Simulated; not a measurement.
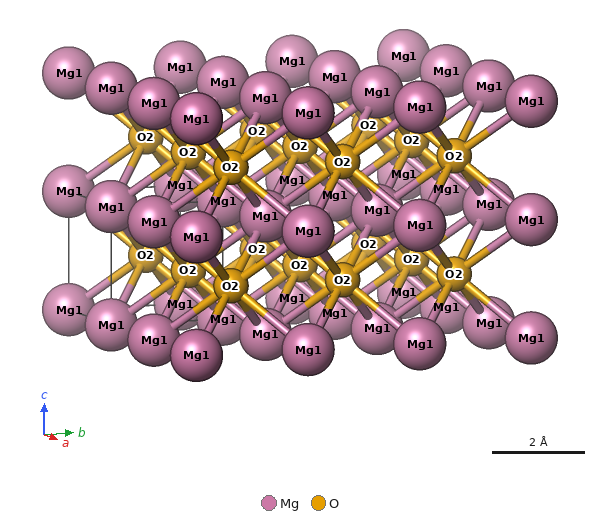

**Figure 1.** The structure as given in the input (ball-and-stick view of the cell of the calculation, repeated 3 × 3 × 2, seen slightly off an axis; atoms are numbered from 1 in the order of the input).

**MgO: a failed or faulty run and its cure**

System: MgO (Pm-3m, 2 atoms in the cell).
Method of run 1: DFT, PBE, plane waves, PAW.

The structure was built on a prototype by a generator. The geometry comes from this level: r2SCAN. Text and figures count atoms from 1; the logs count them from 0 in places.

## The input, run 1
```yaml
crystal:
  lattice:
    - [2.6233491285, 0.0, 0.0]
    - [0.0, 2.6233491285, 0.0]
    - [0.0, 0.0, 2.6233491285]
  atoms:
    - { symbol: Mg, position: [0.0, 0.0, 0.0] }
    - { symbol: O, position: [0.5, 0.5, 0.5] }
kpoints:
  mp_grid: { grid: [6, 6, 6] }
hamiltonian:
  xc: pbe
scf:
  occupations: { method: fixed }
  n_extra_bands: 4
  n_bands: 12
output:
  forces: true
  stress: true
  eigenvalues: true
```

Command:
```bash
dft run input.yaml --threads 4 --pin off --max-ram 3686MiB --backend cpu --events-out ev --progress --plain --runs-dir out
```

Hardware: 4 threads of Arm Neoverse N1, 16 GiB of memory available, shared host.

## Output (run 1)
```
Error: YAML parse error: error: line 16 column 3: unknown field `n_bands`, expected one of max_iter, algorithm, n_extra_bands, self_checks, convergence, lower_state_search, omitted_lower_state_checks, lower_solution_reach, mixing, occupations, eigensolver, initial_density, exx
  --> <input>:16:3
   |
14 |   occupations: { method: fixed }
15 |   n_extra_bands: 4
16 |   n_bands: 12
   |   ^ unknown field `n_bands`, expected one of max_iter, algorithm, n_extra_bands, self_checks, convergence, lower_state_search, omitted_lower_state_checks, lower_solution_reach, mixing, occupations, eigensolver, initial_density, exx
17 | output:
18 |   forces: true
   |
```

What should be changed in this input?

Answer. Some settings of this run were drawn to be unusual or wrong. The program refused the input: “YAML parse error: error: line 16 column 3: unknown field `n_bands`, expected one of max_iter, algorithm, n_extra_bands, self_checks, convergence, lower_state_search, omitted_lower_state_checks, lower_solution_reach, mixing, occupations, eigensolver, initial_density, exx --> <input>:16:3 | 14 | occupations: { method: …”

A run of the same system that converges differs from this input as follows (lines with − go, lines with + come):
```diff
-  n_bands: 12
```

## Output, shortened to warnings, some set-up lines, iterations and results (run 2)
```
Basis set: ecut = 420 eV, 365 PW (Γ), exchange–correlation on 36×36×36 points (8 copies of the dense FFT grid, shifted against one another)
Symmetry: 48 space group operations
k-points: 20 of 216
Initial density: superposition of atomic densities (neutral atoms: chi_scale 0, normalization atom), corrected by the library's trained network
[...]
SCF iter   1: F=—  HF=-2492.618877 eV  |F-HF|=—  |Δ(HF+E_count)|=         —  Δρ=1.70e-3  dr2=3.34e-4  ethr=1.77e-3  ⟨swp⟩=4.4  Hψ=1263  notcnv=0  defer=26
SCF iter   2: F=—  HF=-2492.618848 eV  |F-HF|=—  |Δ(HF+E_count)|=   2.88e-5  Δρ=8.26e-4  dr2=6.31e-5  ethr=2.09e-6  ⟨swp⟩=2.2  Hψ=533  notcnv=0  defer=33
SCF iter   3: F=—  HF=-2492.618825 eV  |F-HF|=—  |Δ(HF+E_count)|=   2.27e-5  Δρ=1.31e-4  dr2=1.15e-6  ethr=3.94e-7  ⟨swp⟩=3.0  Hψ=424  notcnv=0  defer=33
SCF iter   4: F=-2492.618827 eV  HF=-2492.618827 eV  |F-HF|=6.05e-8  |Δ(HF+E_count)|=   1.83e-6  Δρ=2.69e-5  dr2=6.31e-8  ethr=7.20e-9  ⟨swp⟩=2.0  Hψ=400  notcnv=0  defer=33
SCF iter   5: F=-2492.618827 eV  HF=-2492.618827 eV  |F-HF|=1.94e-8  |Δ(HF+E_count)|=   1.34e-8  Δρ=1.31e-5  dr2=2.44e-8  ethr=3.94e-10  ⟨swp⟩=2.0  Hψ=399  notcnv=0  defer=33
SCF iter   6: F=-2492.618827 eV  HF=-2492.618827 eV  |F-HF|=1.98e-9  |Δ(HF+E_count)|=   4.96e-9  Δρ=5.05e-6  dr2=3.05e-9  ethr=1.52e-10  ⟨swp⟩=4.4  Hψ=1118  notcnv=0
SCF 1 converged in 6 iterations: F = -2492.618827 eV  dr2 = 3.05e-9
SCF converged after 6 iterations
Free energy (F): -2492.618827 eV
Harris-Foulkes:  -2492.618827 eV  (|F-HF|=1.98e-9)
Internal energy: -2492.618827 eV  (E = F + TS)
E sigma→0 (E₀):  -2492.618827 eV
Fermi energy:    10.244360 eV
--- Per-component energies (eV) ---
  E_band       = -286.072519
  E_kinetic    = 255.417091
  E_local      = -1538.370591  (includes V_loc(G=0)·N_el)
  E_nonlocal   = 142.891170
  E_hartree    = 526.011340
  E_xc         = -105.194391
  E_vxc        = -134.825749  (∫ρ·V_xc dr)
  E_paw        = -450.231800  (= ΣΔE_a)
  E_vpaw       = -63.208552  (= ΣTr[D̂ρ^β])
  E_aug_tail   = 0.002450  (compensation charges beyond the density's cutoff)
  E_ewald      = -1323.144096
  E_smearing   = -0.000000  (= −TS)
  E_closure    = 0.000000  (closes the sum)
  Σ components = -2492.618827   (vs F -2492.618827, Δ=0.00e0)
--- Forces (eV/Å), atoms counted from 1 ---
  atom   1  Mg    -0.00000000     0.00000000     0.00000000
  atom   2  O      0.00000000    -0.00000000     0.00000000
  max |Σ_I F_I| component: 1.68e-29 eV/Å
--- Stress (GPa, compression-positive) ---
        6.207644       0.000000       0.000000
        0.000000       6.207644       0.000000
        0.000000       0.000000       6.207644
  P = ⅓ Tr σ = 6.2076 GPa (62.076 kbar)
```

## The two runs side by side

| quantity | run 1 | run 2 |
| --- | --- | --- |
| outcome | refused | converged |
| free energy per atom (eV) | – | −1246.3094 |
| gap on the mesh (eV) | – | 2.64 |
| pressure (GPa) | – | 6.21 |
| volume per atom (Å³) | – | 9.03 |
| largest force (eV/Å) | – | 0.000 |
| SCF iterations | – | 6 |
| irreducible k-points | – | 20 |
| plane waves at Γ | – | 365 |

Notes on run 2: The cell is under a pressure of 6.2 GPa at this level, so it is not at its volume of zero pressure.
